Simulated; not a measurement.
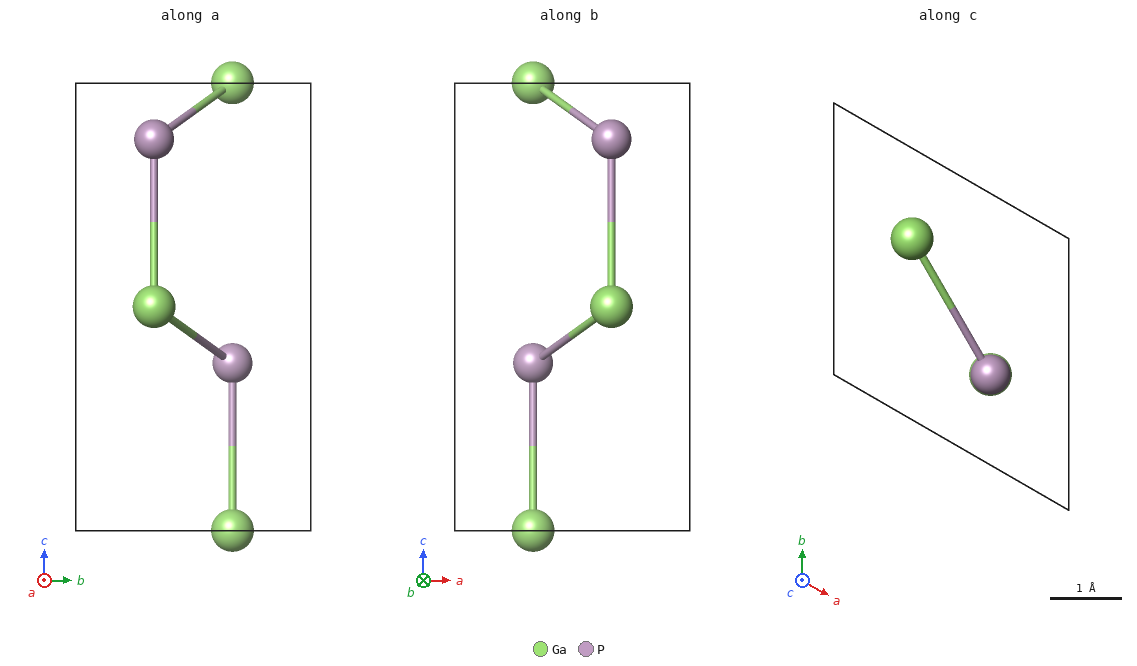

Structure drawing (ball-and-stick), viewed along the a axis, along the b axis and along the c axis. The conventional unit cell is drawn as a box.

Lattice parameters: a = 3.833 Å, b = 3.833 Å, c = 6.317 Å, α = 90.00°, β = 90.00°, γ = 120.00°.

Give the structure in the form of a table of Wyckoff sites.

Answer. Space group P6_3mc (No. 186).
```json
{"atom": "Ga", "site": "2b", "x": "0.3333", "y": "0.6667", "z": "0.0006"}
{"atom": "P", "site": "2b", "x": "0.3333", "y": "0.6667", "z": "0.3744"}
```

Starting structure: a structure type filled with these elements by a generator (whether the compound takes this form wasn't checked). Relaxation method: unnamed code, DFT PBEsol, scalar-relativistic, plane waves, PAW.

Time and hardware: a run of the PBEsol cell relaxation behind this (4 atoms in its input) took 21 s (wall time) on one thread of Intel Xeon Platinum 8488C (Sapphire Rapids), with a peak memory of 0.4 GiB. The host was shared, and the program was a development build.
